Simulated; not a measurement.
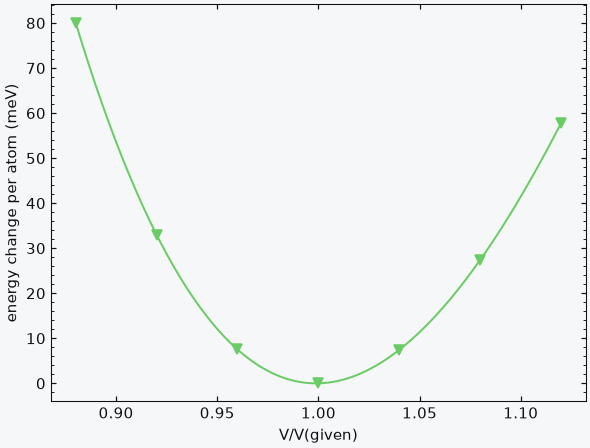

The plot gives the computed energy change per atom against V/V(given).

Method: plane-wave DFT, scalar-relativistic PAW made under PBE with cores redone for the functional, no dispersion; the given relaxed cell is scaled uniformly, energy at zero smearing counts from the unscaled cell, pressure at the given Fermi-Dirac smearing is positive in compression. Level: PBEsol, no spin polarisation.

Question: For which of these solids was it computed?
A. B, Fd-3m (No. 227), 8.2 Å³/atom
B. Y, Fd-3m (No. 227), 39.7 Å³/atom
C. Cd, Fd-3m (No. 227), 33.4 Å³/atom

Answer: A, B: energy change per atom from 0.00 meV to 80.11 meV, V0 8.19 Å³/atom, B0 183 GPa. The others give: Y, energy change per atom from 0.00 meV to 25.95 meV; Cd, energy change per atom from 0.00 meV to 47.10 meV, V0 33.54 Å³/atom, B0 22 GPa.

Timing: 21 timed runs behind this (PBEsol equation of state; inputs of 2 atoms) took 0.56 to 2.4 s of wall time each (median 1.5 s), on 2 threads of Arm Neoverse V1 or Arm Neoverse V2 (where recorded). Some hosts were shared, so the times are rough. The program was a development build.
